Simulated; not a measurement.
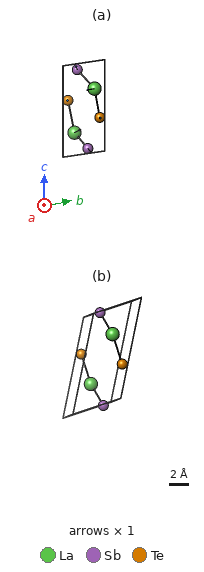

The structure of solid LaSbTe (built on the YOF-166 type type) before (top) and after (bottom) a relaxation, at one scale. The blue arrows give the displacements (the part carried along by the change of the cell is left out), at their true length.

A ball-and-stick model of the cell of the calculation, reduced to other axes, seen along the a axis. Lengths and directions refer to the drawn axes.

Case: shaken.

Theory: DFT, PBEsol, plane waves, PAW. Settings: plane-wave cutoff 420 eV; k-point mesh 4 × 4 × 4; occupations fermi dirac; smearing width 0.05 eV; no spin polarisation; cell and atoms relaxed; force threshold 0.01 eV/Å; at most 120 steps.

What changed between the two?

Over 26 accepted moves (32 points after the start) the energy falls by 444 meV per atom. The largest force component goes from 1.5 to 0.00077 eV/Å. The pressure goes from 0.95 to 0.00 GPa. The line search rejected the trial steps at points 7, 9, 11, 24 of the run, counted from 0. At 2 points the geometry stayed and the basis and grid were re-selected for the new cell (energy shift of 23.2 meV per atom at most each time). A La atom moves most relative to the cell: 0.97 Å roughly along [1 −1 0]. By element the largest moves are La 0.97 Å, Sb 0.81 Å, Te 0.55 Å. The drawn cell changes as follows: a 5.076 → 4.358 Å (−14.1 %), b 5.150 → 6.163 Å (+19.7 %), c 9.999 → 11.285 Å (+12.9 %), α 75.7° → 56.9°, β 75.4° → 67.3°, γ 60.6° → 45.0°; the volume changes by −17.6 %. Among the contacts that change: Sb–Sb 6.183 → 3.081 Å, La–Te 6.129 → 3.210 Å, La–Sb 6.274 → 3.403 Å, La–Sb 5.987 → 3.403 Å. New near contacts form: La–Sb (5.99 → 3.40 Å), La–Sb (6.27 → 3.40 Å), La–Te (5.72 → 3.21 Å), La–Te (6.13 → 3.21 Å). Among the angles between lasting bonds that change: Sb–Sb–Sb 103.8° → 180.0°, La–Sb–Sb 129.3° → 63.1°, La–Sb–Sb 121.1° → 63.1°. The space group (tolerance 0.01 Å) goes from P1 (No. 1) to P4/nmm (No. 129).

Time and hardware: the PBEsol relaxation behind this (6 atoms in its input) needed 11 min of wall time on 2 threads of Arm Neoverse V1, with a peak memory of 0.65 GiB. The command was `dft run input.yaml --threads 2 --pin off --max-ram 2211MiB --backend cpu --events-out ev --progress --plain --runs-dir out`. The host was shared, and the program was a development build.
